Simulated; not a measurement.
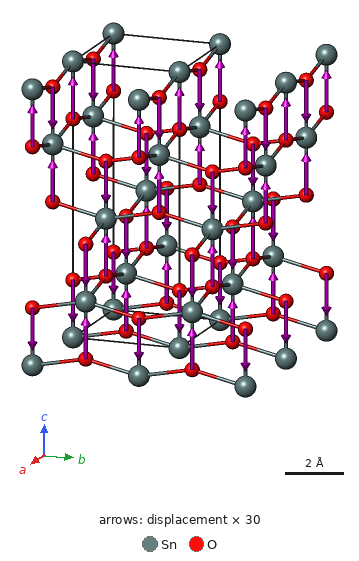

A relaxation of a crystal of SnO$_{2}$ (built on the anatase type). The starting structure is drawn; purple arrows show the displacements (the part carried along by the change of the cell is left out), 30 times their true length.

The picture is a ball-and-stick view of the conventional cell (2 times the calculation's cell), repeated 2 × 2 × 1 with one cell outlined, seen slightly off an axis. Lengths and directions refer to the drawn axes.

Theory: DFT, PBEsol, plane waves, PAW. Settings: plane-wave cutoff 420 eV; k-point mesh 8 × 8 × 8; occupations fermi dirac; smearing width 0.03 eV; no spin polarisation; cell and atoms relaxed; force threshold 0.01 eV/Å; at most 120 steps.

Describe the change and its energy.

Over 5 accepted moves (7 points after the start) the energy falls by 13.8 meV per atom. The largest force component goes from 0.28 to 0.0028 eV/Å. Pressure: 5.76 GPa at the start and −0.03 GPa at the end. The SCF was repeated twice at an unchanged geometry on a basis and grid sized afresh for the cell, which shifted the energy by 3.3 meV per atom at most. The largest moves relative to the cell, 0.052 Å, are those of O atoms. Sn stays in place. The volume changes by +4.3 %, with a = b 3.979 → 4.012 Å (+0.8 %), c 9.987 → 10.246 Å (+2.6 %). Among the contacts that change: O–Sn 2.033 → 2.063 Å. Among the angles between lasting bonds that change: Sn–O–Sn 156.2° → 153.0°, O–Sn–O 156.2° → 153.0°. The space group stays I4_1/amd (No. 141). The run took 17 s on 2 threads of AMD EPYC 7R13 Processor (Zen 3), with other jobs on the host, peak memory 0.64 GiB.
